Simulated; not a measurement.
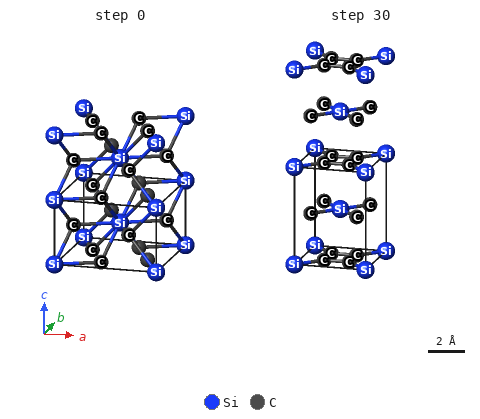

The structure of crystalline SiC₄ (a generated structure, set up in I4/m) (coarse preliminary run) before (left) and after (right) a relaxation, at one scale.

The picture is a ball-and-stick view of the conventional cell (2 times the calculation's cell), repeated 1 × 1 × 2 with one cell outlined, seen slightly off an axis. Lengths and directions refer to the drawn axes.

Method: DFT PBE, scalar-relativistic, plane waves, PAW. Set-up: plane-wave cutoff 420 eV; k-point mesh 6 × 6 × 6; occupations gaussian; smearing width 0.1 eV; no spin polarisation; cell and atoms relaxed; force threshold 0.04 eV/Å; at most 70 steps.

Describe what moved and what it gained.

The largest moves relative to the cell, 0.60 Å, are those of C atoms. Si stays in place. Cell: a = b 5.945 → 4.156 Å (−30.1 %), c 3.760 → 5.679 Å (+51.0 %). Volume −26.2 %. Among the contacts that change: C–C 3.760 → 2.080 Å, C–C 2.659 → 1.471 Å, C–Si 2.659 → 1.899 Å, C–Si 2.659 → 3.024 Å. New near contacts form: C–C (2.66 → 1.47 Å). The space group (tolerance 0.01 Å) goes from I4/m (No. 87) to I4/mmm (No. 139). After 25 accepted moves (30 points after the start) the energy has fallen by 14.876 eV per cell of the calculation. Largest force component: 0.3 eV/Å at the start, 0.00077 eV/Å at the end. Pressure: −27.53 GPa at the start and 0.02 GPa at the end. The line search rejected the trial steps at points 16, 23 of the run, counted from 0. At 3 points the geometry stayed and the basis and grid were re-selected for the new cell (energy shift of 0.102 eV per cell of the calculation at most each time). The run took 72 s on 1 thread of Intel(R) Xeon(R) Processor @ 2.70GHz (shared host), peak memory 0.38 GiB.
